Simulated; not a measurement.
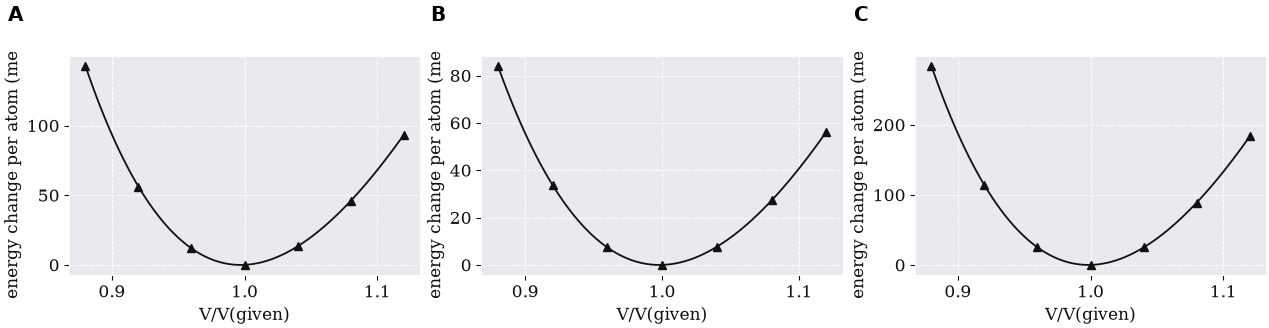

Each panel shows the energy change per atom against V/V(given) for one of these solids: Ir, P6_3/mmc (No. 194), 14.6 Å³/atom; Pd, Im-3m (No. 229), 15.5 Å³/atom; Te, Fm-3m (No. 225), 28.3 Å³/atom.

Calculation: plane-wave DFT, scalar-relativistic PAW made under PBE with cores redone for the functional, no dispersion; the given relaxed cell is scaled uniformly, energy at zero smearing counts from the unscaled cell, pressure at the given Fermi-Dirac smearing is positive in compression. Level: PBE, no spin polarisation.

**Match the panels to the solids.**

A is Pd (energy change per atom from 0 meV to 143 meV, V0 15.44 Å³/atom, B0 164 GPa); B is Te (energy change per atom from 0.00 meV to 84.11 meV, V0 28.27 Å³/atom, B0 53.4 GPa); C is Ir (energy change per atom from 0 meV to 284 meV, V0 14.56 Å³/atom, B0 344 GPa).

Cost: 21 timed runs behind this (PBE equation of state) needed 3.7 to 9.7 s of wall time each (median 5.6 s), on one thread (processor not recorded). The program was a development build.
